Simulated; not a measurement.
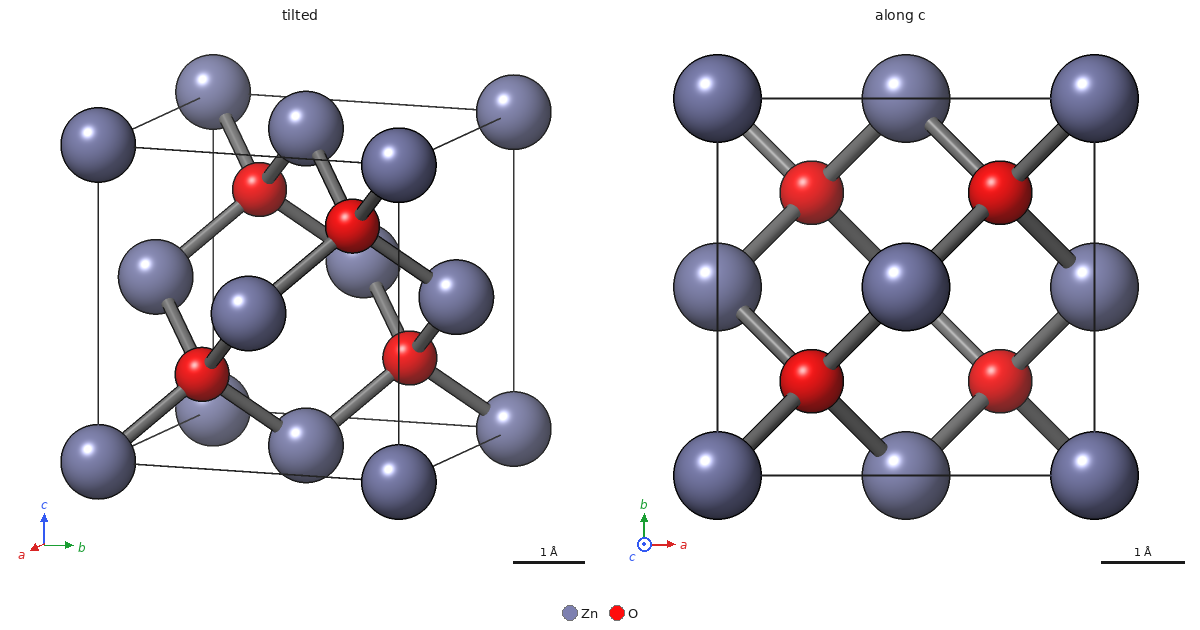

The crystal in a ball-and-stick representation, seen slightly off an axis and along the c axis. The conventional unit cell is drawn as a box.

ZnO, zinc blende (sphalerite type), space group F-43m (No. 216), a = 4.553 Å, b = 4.553 Å, c = 4.553 Å, α = 90.00°, β = 90.00°, γ = 90.00°. Origin of the cell: a structure type filled with these elements by a generator (whether the compound takes this form wasn't checked). Earlier steps of the study may have refined or changed the cell and positions. An electronic-structure calculation with the program was run on it.

This one geometry was computed with an electronic-structure code (DFT, plane waves, PAW) at three levels of theory: r2SCAN, PBE and HSE06. It was relaxed beforehand with r2SCAN.

Q: Which level gives the highest pressure at this volume, and what does that say about its equilibrium volume?

A: Highest: PBE (6.1 GPa), which points to the largest equilibrium volume. Lowest, with the smallest volume: r2SCAN (0.0 GPa). Levels within 0.5 GPa of each other can't be told apart.

Q: How does the band gap change with the level of theory?

A: PBE: a gap of 0.70 eV, direct; r2SCAN: a gap of 1.13 eV, direct; HSE06: a gap of 2.41 eV, direct.

Q: Collect the results in a table.

A:
| level | cutoff (eV) | k-mesh of the run's cell | gap (eV) | pressure (GPa) |
| --- | --- | --- | --- | --- |
| r2SCAN | 500 | 10×10×10 | 1.13 | 0.0 |
| PBE | 420 | 10×10×10 | 0.70 | 6.1 |
| HSE06 | 420 | 6×6×6 | 2.41 | 1.7 |

Gaps are taken on the k-mesh, the band path or extra points of each run.

Wall times with 2 atoms in the input: PBE single point, 1.2 s; r2SCAN single point, 2.5 s; HSE06 single point, 26 s. They ran on 2 threads of Arm Neoverse V1. Launch command: `dft run input.yaml --threads 2 --pin off --max-ram 2211MiB --backend cpu --events-out ev --progress --plain --runs-dir out`. Each time covers all that its run computed. The hosts were shared with other jobs. The program was a development build.
